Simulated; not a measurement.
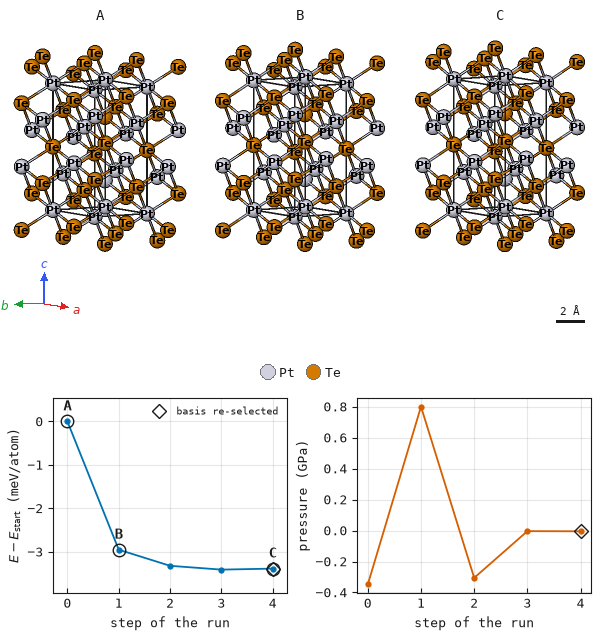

Frames of a relaxation of a crystal of TePt (a generated structure, set up in R-3m), marked on the history of the run. The picture is a ball-and-stick view of the cell of the calculation, reduced to other axes, seen from a free direction. Lengths and directions refer to the drawn axes.

Computed with an electronic-structure code, DFT PBE, scalar-relativistic, plane waves, PAW. (plane-wave cutoff 420 eV; k-point mesh 12 × 12 × 4; occupations gaussian; smearing width 0.1 eV; no spin polarisation; cell and atoms relaxed; force threshold 0.005 eV/Å; at most 80 steps)

**What happens along the run?**

The energy falls by 3.4 meV per atom in 3 accepted moves (4 points after the start). All forces vanish by symmetry, so only the cell relaxes. Pressure: −0.35 GPa at the start and 0.00 GPa at the end. At 1 point the geometry stayed and the basis and grid were re-selected for the new cell (energy shift of less than 0.05 meV per atom at most each time). No atom moves by more than 0.005 Å relative to the cell. Cell: a = b 4.018 → 3.951 Å (−1.7 %), c 9.376 → 9.678 Å (+3.2 %). Volume −0.2 %. The space group (tolerance 0.01 Å) goes from R-3m (No. 166) to Fm-3m (No. 225). Cost: 3.3 min on 1 thread of Intel(R) Xeon(R) Platinum 8488C (Sapphire Rapids), on a shared host, peak memory 0.73 GiB. Energy changes below include the shifts from bases selected anew. From step 0 to 1: volume −0.9 %, energy −3.0 meV per atom. From step 1 to 4: volume +0.7 %, energy −0.4 meV per atom.

| step | E − E(0), meV/atom | pressure, GPa | volume, Å³/atom | note |
| --- | --- | --- | --- | --- |
| 0 | 0.00 | -0.35 | 21.846 |  |
| 1 | -2.95 | 0.80 | 21.657 |  |
| 2 | -3.32 | -0.31 | 21.863 |  |
| 3 | -3.41 | 0.00 | 21.806 |  |
| 4 | -3.39 | 0.00 | 21.806 | same geometry, new basis |
